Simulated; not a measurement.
# Run report: RbCl, geometry relaxation

The run: geometry relaxation of RbCl (Fm-3m, 2 atoms in the cell). Method and program: DFT, LDA, all-electron LAPW, scalar-relativistic, no spin polarisation.

It belongs to a series of runs on one base structure; here: cell and atoms relaxed, LAPW. Figures and captions count atoms from 1; the log counts them from 0 in places.

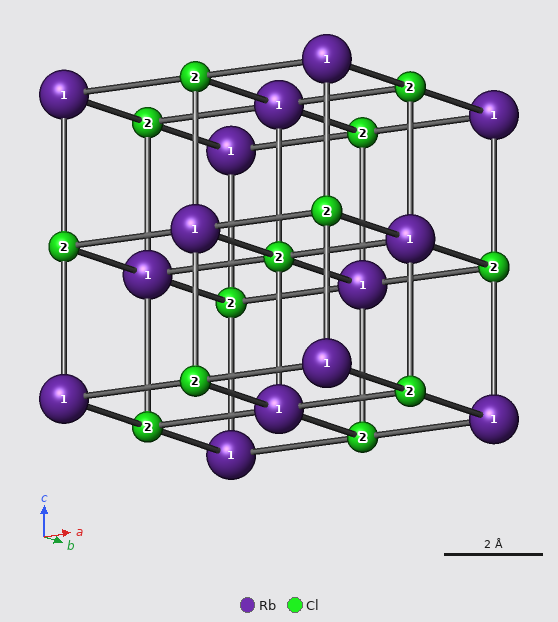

Figure 1. The structure as given in the input (ball-and-stick view of the cell 4 times as large as that of the calculation, set on its symmetry axes, seen at an oblique angle; atoms are numbered from 1 in the order of the input). An atom can appear more than once, as a periodic image. Near neighbours in the periodic cell (some may lie outside the picture): Rb has 6 Cl at 3.19 Å; Cl has 6 Rb at 3.19 Å.

**Key numbers**

```json
{"quantity": "outcome", "value": "converged"}
{"quantity": "space group (tolerance 0.01 Å)", "value": "Fm-3m (225)"}
{"quantity": "electrons in bands (core shells apart)", "value": "42"}
{"quantity": "free energy", "value": "−93552.7666 eV"}
{"quantity": "Fermi energy", "value": "4.896 eV"}
{"quantity": "gap on the k-point mesh", "value": "4.85 eV"}
{"quantity": "pressure", "value": "0.01 GPa"}
{"quantity": "final volume", "value": "64.83 Å³"}
{"quantity": "largest force (length of the vector) at the end", "value": "under 0.001 eV/Å"}
{"quantity": "final cell", "value": "a = 4.509 Å, b = 4.509 Å, c = 4.509 Å, α = 60.00°, β = 60.00°, γ = 60.00°"}
{"quantity": "hardware", "value": "1 thread of Arm Neoverse V2, 112 GiB of memory available, shared host"}
{"quantity": "wall time", "value": "6.4 s"}
{"quantity": "peak memory", "value": "0.27 GiB"}
```

**Input file**
```yaml
crystal:
  lattice:
    - [0.0, 3.1885412746, 3.1885412746]
    - [3.1885412746, 0.0, 3.1885412746]
    - [3.1885412746, 3.1885412746, 0.0]
  atoms:
    - { symbol: Rb, position: [0.0, 0.0, 0.0] }
    - { symbol: Cl, position: [0.5, 0.5, 0.5] }
kpoints:
  mp_grid: { grid: [8, 8, 8] }
scf:
  occupations: { method: fermi_dirac, width: 0.02 }
hamiltonian:
  xc: lda
  pseudopotentials: { kind: all_electron, lapw: { basis_error: 0.0005 } }
output:
  forces: true
  stress: true
  eigenvalues: true
relax:
  f_tol: 0.005
  max_steps: 12
  cell: {}
```

Command:
```bash
dft run input.yaml --threads 1 --pin off --max-ram 2048MiB --backend cpu --events-out ev --progress --plain --runs-dir out
```

**What the program printed**
```
The last accepted step is kept in [file] (removed where the run ends without a failure and the disk answers)
LAPW: plane waves up to 6.437 Å⁻¹, error target 5.0e-4 eV per atom; small_component_spin mean_spin; Cl in spheres of 1.515 Å, 15 of its electrons in bands, Dirac shells []; Rb in spheres of 1.578 Å, 27 of its electrons in bands, Dirac shells [] (how accurate: hamiltonian.pseudopotentials.lapw.basis_error, Limitations)
Engine: dft, aarch64-unknown-linux-gnu
Pseudopotentials: kind: all_electron
Pseudopotential: Rb, LAPW, valence charge 27, lapw/all_electron/scalar/gaussian/Rb, Koelling and Harmon's equation, gaussian nucleus
Pseudopotential: Cl, LAPW, valence charge 15, lapw/all_electron/scalar/gaussian/Cl, Koelling and Harmon's equation, gaussian nucleus
Functional definition: SPW92
  exchange = slater_x
  correlation = pw_c
Crystal: 2 atoms, lattice volume = 64.834 Å³
Basis set: ecut = 157.88106211712778 eV, 283 PW (Γ), exchange–correlation at level 2
Bands: 26, of which v1, the nominal top of the filled ones, is band 21 counted from 1 (20 counted from 0)
Symmetry: 48 space group operations
Space group: Fm-3m (ITA 225), of the structure as read, at distance tolerance 4.0e-5 Å
k-points: 29 of 512
Non-local potential: Rb, projectors of the file, none
Non-local potential: Cl, projectors of the file, none
Initial density: superposition of atomic densities (chi_scale 0.1, normalization cell, long waves kept (reshape's long-wave potential 0.00 eV rms))
Initial wavefunctions: plane waves of lowest kinetic energy (no species holds an atomic orbital)
Functional: x = slater, c = lda
iter 1 solved again at ethr=1.24e-3 eV; its pass at ethr=1.00e-1 eV (dr2=5.22e-1 eV) is discarded
SCF iter   1: F=—  HF=-93553.102654 eV  |F-HF|=—  |Δ(HF+E_count)|=         —  Δρ=1.82e-2  dr2=5.22e-1  ethr=1.24e-3  ⟨swp⟩=2.1  Hψ=4490  notcnv=0
preconditioner: auto → none  [insulator: Δε(μ)=5.796 eV  Ē_g=14.402 eV  σ=0.020 eV  W_gap=1.00  n_scr=14 (ndim 8)  ℏωp=17.3 eV  f_vac=0.201  D(μ)=0.00/eV (n_scr^D=0)  ε∞_Penn≈2.4]
iter 2 solved again at ethr=3.08e-5 eV; its pass at ethr=1.24e-3 eV (dr2=1.29e-2 eV) is discarded
SCF iter   2: F=—  HF=-93552.783152 eV  |F-HF|=—  |Δ(HF+E_count)|=   3.20e-1  Δρ=3.32e-3  dr2=1.29e-2  ethr=3.08e-5  ⟨swp⟩=2.0  Hψ=4107  notcnv=0
SCF iter   3: F=—  HF=-93552.766833 eV  |F-HF|=—  |Δ(HF+E_count)|=   1.63e-2  Δρ=2.69e-3  dr2=1.11e-2  ethr=3.07e-5  ⟨swp⟩=2.1  Hψ=2427  notcnv=0
SCF iter   4: F=—  HF=-93552.766632 eV  |F-HF|=—  |Δ(HF+E_count)|=   2.01e-4  Δρ=8.73e-4  dr2=1.16e-3  ethr=2.64e-5  ⟨swp⟩=2.0  Hψ=2415  notcnv=0
SCF iter   5: F=—  HF=-93552.766631 eV  |F-HF|=—  |Δ(HF+E_count)|=   3.32e-7  Δρ=1.46e-4  dr2=3.09e-5  ethr=2.76e-6  ⟨swp⟩=2.0  Hψ=2320  notcnv=0
SCF iter   6: F=—  HF=-93552.766639 eV  |F-HF|=—  |Δ(HF+E_count)|=   7.46e-6  Δρ=1.94e-5  dr2=4.71e-7  ethr=7.36e-8  ⟨swp⟩=2.0  Hψ=2281  notcnv=0
SCF iter   7: F=-93552.766639 eV  HF=-93552.766639 eV  |F-HF|=1.91e-9  |Δ(HF+E_count)|=   4.24e-7  Δρ=1.38e-6  dr2=2.90e-9  ethr=1.12e-9  ⟨swp⟩=2.8  Hψ=2309  notcnv=0
SCF 1 converged in 7 iterations: F = -93552.766639 eV  dr2 = 2.90e-9
relax step   1: F+E_penalty+E_count = -93552.76663920 eV  Δ(F+E_penalty+E_count) = +0.000e0 eV  max|allowed force component| = 9.121e-31 eV/Å  Δτ_max = 0.0000 Å  P = +0.005 GPa  Ω = 64.834 Å³  (7 SCF iters, accepted)
Initial density: handed on by an earlier stage of this run
Initial wavefunctions: those handed on with the density
iter 1 solved again at ethr=6.92e-12 eV; its pass at ethr=1.00e-1 eV (dr2=2.91e-9 eV) is discarded
SCF iter   1: F=—  HF=-93552.766639 eV  |F-HF|=—  |Δ(HF+E_count)|=         —  Δρ=1.38e-6  dr2=2.91e-9  ethr=6.92e-12  ⟨swp⟩=6.0  Hψ=3920  notcnv=0
preconditioner: auto → none  [insulator: Δε(μ)=4.851 eV  Ē_g=14.074 eV  σ=0.020 eV  W_gap=1.00  n_scr=14 (ndim 8)  ℏωp=17.3 eV  f_vac=0.298  D(μ)=0.00/eV (n_scr^D=0)  ε∞_Penn≈2.5]
SCF iter   2: F=-93552.766639 eV  HF=-93552.766639 eV  |F-HF|=1.89e-10  |Δ(HF+E_count)|=   3.39e-8  Δρ=5.31e-7  dr2=3.22e-10  ethr=6.92e-12  ⟨swp⟩=2.0  Hψ=2281  notcnv=0
SCF 2 converged in 2 iterations: F = -93552.766639 eV  dr2 = 3.22e-10
relax step   2: F+E_penalty+E_count = -93552.76663920 eV  Δ(F+E_penalty+E_count) = -1.281e-9 eV  max|allowed force component| = 7.231e-31 eV/Å  Δτ_max = 0.0000 Å  P = +0.005 GPa  Ω = 64.834 Å³  stress off target by 5.34e-3 GPa  SCF on the basis re-selected at this cell (its energy is not comparable with the rows above)  (2 SCF iters)
```

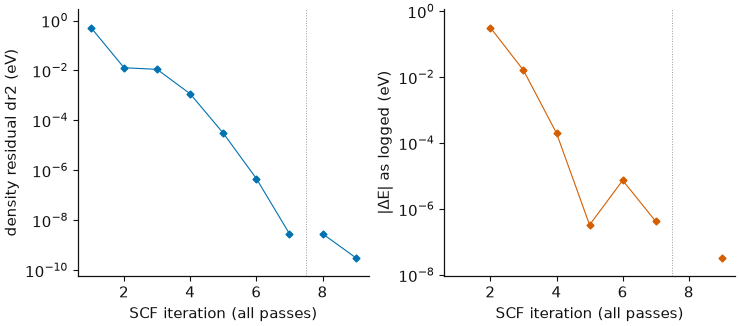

Figure 2. Convergence of the self-consistent field: density residual dr2 and size of the energy change against the SCF iteration. The dotted lines part the SCF passes of the relaxation: geometry steps, rejected trials and re-solves on a re-selected basis. The passes take 7 and 2 iterations.

```
basis re-selected at this cell: Δ(F+E_penalty+E_count) = -1.281e-9 eV, ΔP = +0.000 GPa vs the last step (what re-selecting the basis moved, after the strain that the cell walked since its last selection, with what the two solves' SCF thresholds leave and, on support functions, any second-order correction that the steps lacked; it is no measure of the basis error at this ecutwfc). This SCF's stress stands 5.34e-3 GPa from its target on what of the cell is left free (relax.cell.stress_tol is 5.00e-2 GPa) and its largest allowed force component is 7.23e-31 eV/Å (relax.f_tol is 5.00e-3 eV/Å): within both
SCF converged after 2 iterations
Free energy (F): -93552.766639 eV
Harris-Foulkes:  -93552.766639 eV  (|F-HF|=1.89e-10)
Internal energy: -93552.766639 eV  (E = F + TS)
E sigma→0 (E₀):  -93552.766639 eV
Fermi energy:    4.896480 eV
--- Per-component energies (eV) ---
  E_band       = -4423.699846
  E_kinetic    = 95858.321154
  E_xc         = -3379.138726
  E_electrostatic = -186031.949067  (all electrons and nuclei)
  E_smearing   = -0.000000  (= −TS)
  E_closure    = 0.000000  (closes the sum)
  E_atoms      = -93545.503719  (free atoms, spherical and without spin; not in F)
  Σ components = -93552.766639   (vs F -93552.766639, Δ=0.00e0)
  Basis errors (estimates in eV, not in F): energy 1.8e-4 per atom: plane waves 1.6e-4 (9.4e-5 summed), levels above the bands 1.5e-141, relativity 1.5e-9, radial functions 1.9e-5, core shells 4.7e-15; eigenvalues (radial functions only) 4.8e-6; not estimated: angular momenta, meshes, grids; target (lapw.basis_error) 5.0e-4; muffin-tin radii Cl 1.515 Å, Rb 1.578 Å
--- Forces (eV/Å), atoms counted from 1 ---
  atom   1  Rb     0.00000000     0.00000000    -0.00000000
  atom   2  Cl     0.00000000     0.00000000     0.00000000
  max |Σ_I F_I| component: 1.45e-30 eV/Å
--- Stress (GPa, compression-positive) ---
        0.005344       0.000000       0.000000
        0.000000       0.005344       0.000000
        0.000000       0.000000       0.005344
  P = ⅓ Tr σ = 0.0053 GPa (0.053 kbar)
--- Band table (eV; the first three rows and the last of 29) ---
  k-point 0: bands = ["-286.0258", "-239.5915", "-213.5412", "-213.5412", "-213.5412", "-179.4718", "-179.4718", "-179.4718", "-93.3124", "-93.3124", "-93.3124", "-93.3114", "-93.3114", "-21.2025", "-9.5677", "-5.2483", "-5.2483", "-5.2483", "2.4505", "2.4505", "2.4505", "7.3011", "10.1946", "10.1946", "10.1946", "11.2945"]
  k-point 1: bands = ["-286.0258", "-239.5915", "-213.5412", "-213.5412", "-213.5412", "-179.4718", "-179.4718", "-179.4718", "-93.3124", "-93.3124", "-93.3124", "-93.3114", "-93.3114", "-21.1985", "-9.5834", "-5.2506", "-5.2506", "-5.2401", "2.2485", "2.3787", "2.3787", "7.7176", "10.0608", "10.4111", "10.4111", "11.5686"]
  k-point 2: bands = ["-286.0258", "-239.5915", "-213.5412", "-213.5412", "-213.5412", "-179.4718", "-179.4718", "-179.4718", "-93.3124", "-93.3124", "-93.3124", "-93.3114", "-93.3114", "-21.1888", "-9.6211", "-5.2560", "-5.2560", "-5.2208", "1.8361", "2.2141", "2.2141", "8.7111", "9.9680", "11.0382", "11.0382", "12.3140"]
  k-point 28: bands = ["-286.0258", "-239.5915", "-213.5412", "-213.5412", "-213.5412", "-179.4718", "-179.4718", "-179.4718", "-93.3124", "-93.3124", "-93.3124", "-93.3114", "-93.3114", "-21.1673", "-9.5585", "-5.5243", "-5.5243", "-5.2223", "1.8820", "2.2072", "2.2072", "9.8859", "9.8859", "11.8991", "11.9870", "14.3672"]
--- Relaxed structure (1 steps of the walk, 1 accepted, 1 SCFs on fresh bases) ---
  F+E_penalty+E_count = -93552.76663920 eV   max|allowed force component| = 7.231e-31 eV/Å   (the final SCF, on the basis selected at the relaxed cell)
  cell:  # Å, volume = 64.8345 Å³
    - [0.0, 3.1885412746, 3.1885412746]
    - [3.1885412746, 0.0, 3.1885412746]
    - [3.1885412746, 3.1885412746, 0.0]
  atoms:
    - { symbol: Rb, position: [0.0, 0.0, 0.0] }
    - { symbol: Cl, position: [0.5, 0.5, 0.5] }
```

**Trajectory as extended XYZ (Å, eV, eV/Å), 2 frames, from step=1 to step=2**
```
2
Lattice="0.0000 3.1885 3.1885 3.1885 0.0000 3.1885 3.1885 3.1885 0.0000" Properties=species:S:1:pos:R:3:forces:R:3 step=1 energy=-93552.76664 pressure_GPa=0.01
Rb    0.0000    0.0000    0.0000    0.0000   0.0000   0.0000
Cl    3.1885    3.1885    3.1885    0.0000   0.0000   0.0000
2
Lattice="0.0000 3.1885 3.1885 3.1885 0.0000 3.1885 3.1885 3.1885 0.0000" Properties=species:S:1:pos:R:3:forces:R:3 step=2 energy=-93552.76664 pressure_GPa=0.01
Rb    0.0000    0.0000    0.0000    0.0000   0.0000   0.0000
Cl    3.1885    3.1885    3.1885    0.0000   0.0000   0.0000
```

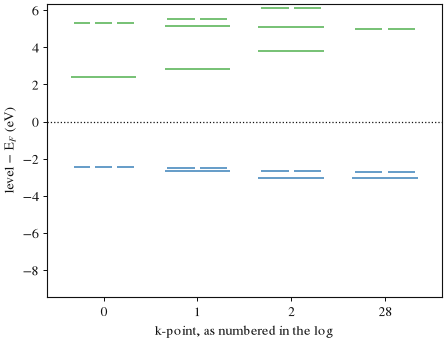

Figure 3. Kohn–Sham levels near the Fermi level (dotted) at the few k-points that the log prints; levels within 0.02 eV of each other stand side by side. Among these points the highest filled and lowest empty levels are 4.85 eV apart, which is the gap on the mesh.
